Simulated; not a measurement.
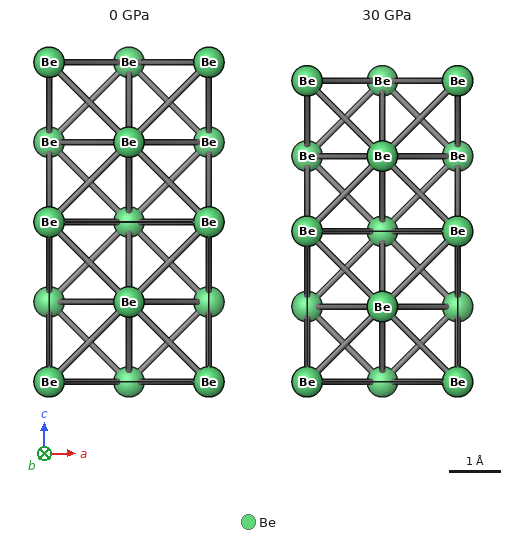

Solid Be (a generated structure, set up in Fm-3m), relaxed (cell and atoms) at several target pressures. The picture shows the first and the last member. Style: ball-and-stick. Shown: the conventional cell (4 times the calculation's cell), repeated 1 × 1 × 2 with one cell outlined, along the b axis. Lengths and directions refer to the drawn axes.

Computed with an electronic-structure code: PBEsol, built-in PAW. (plane-wave cutoff 420 eV; k-point mesh 14 × 14 × 14; occupations fermi-dirac; smearing width 0.05 eV; no spin polarisation; cell and atoms relaxed; force threshold 0.01 eV/Å)

| pressure (GPa) | volume (Å³/atom) | a (Å) |
| --- | --- | --- |
| 0 | 7.788 | 3.146 |
| 2 | ? | ? |
| 5 | 7.500 | 3.107 |
| 10 | 7.253 | 3.073 |
| 20 | 6.842 | 3.014 |
| 30 | 6.511 | 2.964 |

One row is withheld. What does the calculation give there?

Murnaghan's form V = V₀(1 + B′P/B₀)^(−1/B′), with V₀ = 7.788 Å³ from the row at zero pressure, fits the other rows with B₀ = 126 GPa and B′ = 3.08 (largest miss 0.003 Å³). At 2 GPa it gives 7.788 × (1 + 3.08 × 2/126)^(−1/3.08) = 7.668 Å³ per atom. The calculation gives 7.667 Å³/atom (a = 3.130 Å). The estimate is 0.001 Å³/atom too high. From the first member to the last: Be–Be 2.225 → 2.096 Å.

The whole series:

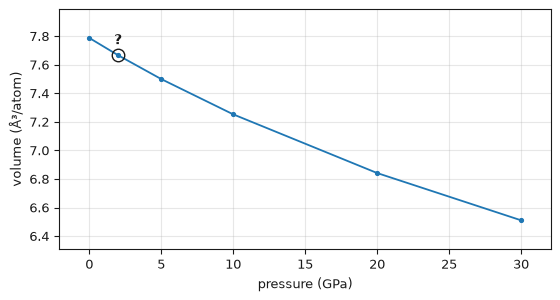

Whether another phase lies lower wasn't checked.

Timing: 6 timed runs behind this (PBEsol cell relaxation) took 1.1 to 1.5 s of wall time each (median 1.3 s), on 2 threads of Arm Neoverse V2. Launch command: `dft run input.yaml --threads 2 --pin off --max-ram 5632MiB --backend cpu --events-out ev --progress --plain --runs-dir out`. The hosts were shared with other jobs. The program was a development build.
